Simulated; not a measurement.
System: ZnSe, space group P6_3/mmc (No. 194), 4 atoms in the cell, relaxed with r2SCAN; a = 4.151 Å, c = 6.175 Å (hexagonal axes). Starting point: PBE, built-in PAW set, no spin polarisation, no spin-orbit coupling, 6×6×2 k mesh, 420 eV cutoff, fixed occupations. Many-body step: G0W0 with empty bands 275, screening cutoff 120 eV and frequency treatment contour deformation.

In PBE the smallest gap over these k points is 0.34 eV, with direct gaps of 0.34 eV at Γ, 2.69 eV at A and 3.07 eV at M.

Q: What does G0W0 give?

A: Over the k points that were corrected, the smallest gap goes from 0.34 eV in PBE (direct at Γ) to 1.23 eV in G0W0 (direct at Γ), a change of +0.89 eV. Counted from the valence top, the lowest empty level moves by +0.89 eV at Γ, +0.89 eV at A and +0.74 eV at M; over the 11 points that were corrected the shifts run from +0.72 to +0.99 eV: a spread of 0.27 eV on a mean of 0.82 eV, so one scissor shift describes this level only roughly. Only two empty levels a point were corrected, so a higher one could drop under them. The top filled level also moves against the valence top, by −0.11 eV at K. The quasiparticle weight (renormalisation factor) lies between 0.71 and 0.77 for the top filled and first empty levels.

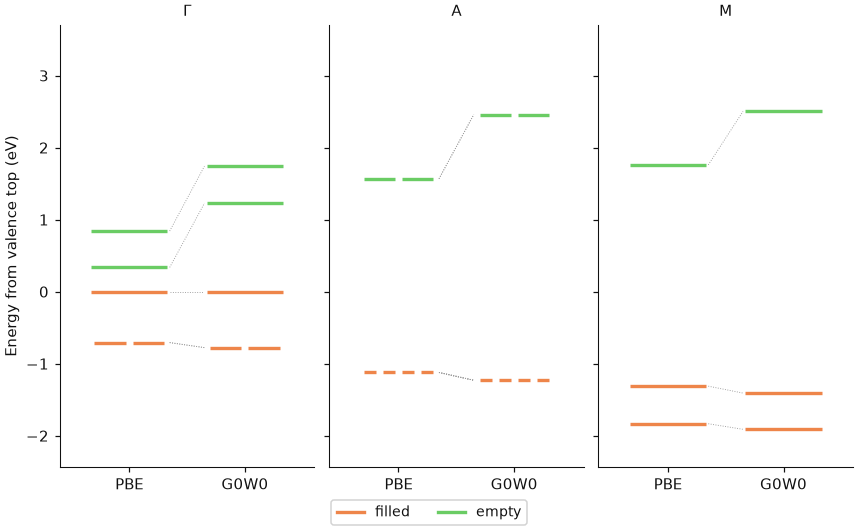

Levels at Γ, A and M in PBE and in G0W0, each set counted from its own valence top. Degenerate partners of corrected states are drawn at the same energy.

```
k point  PBE direct gap (eV)  G0W0 direct gap (eV)
      Γ                 0.34                  1.23
      A                 2.69                  3.69
      M                 3.07                  3.91
```

The k mesh is coarse (spacing up to 0.51 Å⁻¹), so the values aren't converged. The filled d shell of Zn makes GW gaps converge slowly, so they lie under their value at the basis limit. The GW screening of so narrow a gap isn't settled on this k mesh. Spin-orbit coupling is left out, which matters for Se. The usual form of ZnSe is zincblende. Bands, cutoffs and mesh are finite, so these values aren't at the basis limit.

Timing: the run behind this (4 atoms in its input) needed 7.7 min of wall time on 2 threads of Intel Xeon at 2.5 GHz (Skylake/Cascade Lake), with a peak memory of 0.71 GiB. The command was `dft run input.yaml --threads 2 --pin off --max-ram 2211MiB --backend cpu --events-out ev --progress --plain --runs-dir out`. The host was shared, so the time is rough. The program was a development build.
